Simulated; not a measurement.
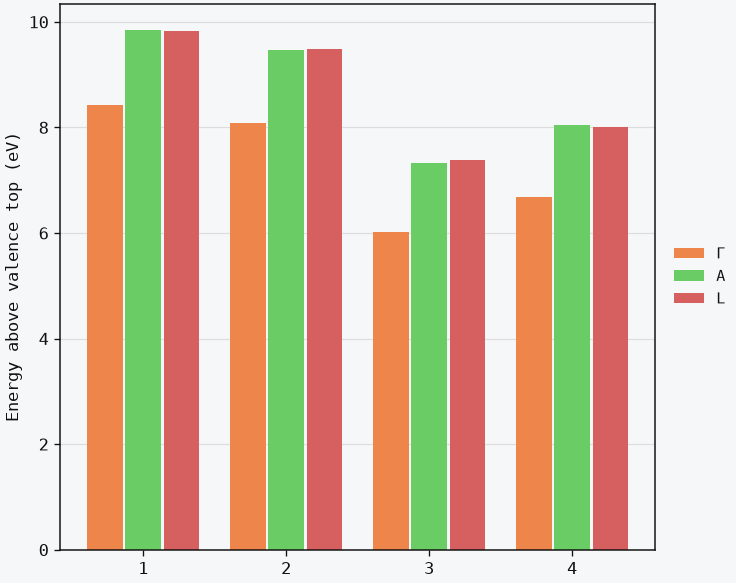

Lowest conduction level at each named k point, counted from the valence-band top at Γ, by several methods on one cell of wurtzite LiCl, space group P6_3mc (No. 186), 4 atoms in the cell, relaxed with r2SCAN; a = 3.894 Å, c = 6.224 Å (hexagonal axes). All runs are without spin-orbit coupling and carry no moments.

Question: Which column is which method? They are PBE, PBE0, r2SCAN0 and r2SCAN.

Answer: 1 is r2SCAN0; 2 is PBE0; 3 is PBE; 4 is r2SCAN.

```
 method  program  Γ (eV)  A (eV)  L (eV)
    PBE  unnamed    6.02    7.33    7.38
 r2SCAN  unnamed    6.68    8.04    8.00
   PBE0  unnamed    8.08    9.46    9.48
r2SCAN0  unnamed    8.43    9.84    9.82
```

Question: Does r2SCAN0 shift these levels rigidly from PBE?

Answer: The shifts are +2.41 eV at Γ, +2.51 eV at A and +2.44 eV at L, and at points that aren't plotted +2.44 eV (M), +2.36 eV (K) and +2.62 eV (H): over the named points that both runs hold, a spread of 0.26 eV on a mean of 2.46 eV, so one shift describes them only roughly.

Settings. PBE: built-in PAW set, 12×12×4 k mesh, 420 eV cutoff, Fermi-Dirac smearing of 0.02 eV. r2SCAN: built-in PAW set, 12×12×4 k mesh, 500 eV cutoff, fixed occupations. PBE0: built-in PAW set, 6×6×4 k mesh, 420 eV cutoff, fixed occupations. r2SCAN0: built-in PAW set, 6×6×4 k mesh, 500 eV cutoff, fixed occupations.

These are four of the 7 methods that were run on this cell. The usual form of LiCl is rocksalt. r2SCAN, PBE0 and r2SCAN0: the PAW data sets were made with another functional. LDA, GGA and most meta-GGA functionals understate gaps.

Wall-clock times with 4 atoms in the input: PBE band structure, 4.8 s; r2SCAN single point, 8.3 s; PBE0 single point, 99 s; r2SCAN0 single point, 2 min. They ran on 2 threads of Intel Xeon Platinum 8259CL (Skylake/Cascade Lake). Launch command: `dft run input.yaml --threads 2 --pin off --max-ram 2211MiB --backend cpu --events-out ev --progress --plain --runs-dir out`. Each time covers all that its run computed. The hosts were shared with other jobs. The program was a development build.
